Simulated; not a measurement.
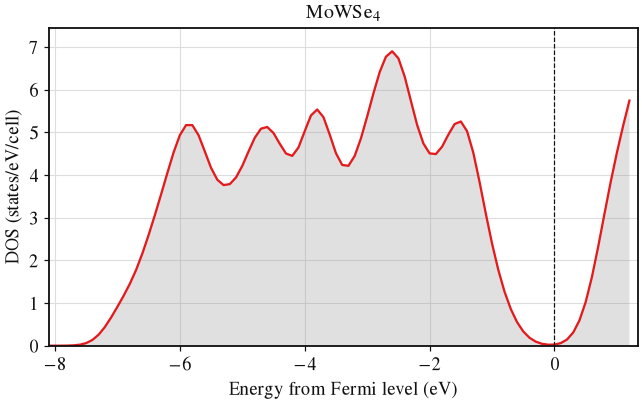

Density of states. Energies are counted from the Fermi level. The DOS curve is built from the levels of the k mesh with Gaussians 0.55 eV wide, which also blur the band edges; ripples of that width can come from the mesh.

System: MoWSe₄, space group P-6m2, 6 atoms in the cell, relaxed with r2SCAN+rVV10.

```xyz
6
Lattice="3.3025 0.0000 0.0000 -1.6512 2.8600 0.0000 0.0000 0.0000 13.1219" Properties=species:S:1:pos:R:3 pbc="T T T"
W     1.6512    0.9533    0.0000
Mo    0.0000    1.9067    6.5610
Se    0.0000    1.9067    1.6646
Se    1.6512    0.9533    8.2193
Se    0.0000    1.9067   11.4573
Se    1.6512    0.9533    4.9026
```

Computed with an electronic-structure code: PBE, built-in PAW set, no spin polarisation, no spin-orbit coupling, 12×12×2 k mesh, 420 eV cutoff.

Question: Metal or insulator, going by the density of states?

Answer: There is a gap; over the k points computed it is 0.96 eV (indirect; the smallest direct gap on the k mesh is 1.27 eV).

Question: Where is the tallest peak of the filled states in the window?

Answer: Within the window shown, the tallest peak of the filled states lies 2.1 eV under the valence-band top, at about 6.9 states per eV and cell.

Spin-orbit coupling is left out, which matters for W, Mo and Se. LDA, GGA and most meta-GGA functionals understate gaps. The cell was built by a generator and needn't be a form met in nature.

Timing: the PBE band structure behind this (6 atoms in its input) took 15 s of wall time on 4 threads of Arm Neoverse V2. The command was `dft run input.yaml --threads 4 --pin off --max-ram 6451MiB --backend cpu --events-out ev --progress --plain --runs-dir out`. The host was shared with other jobs. The program was a development build.
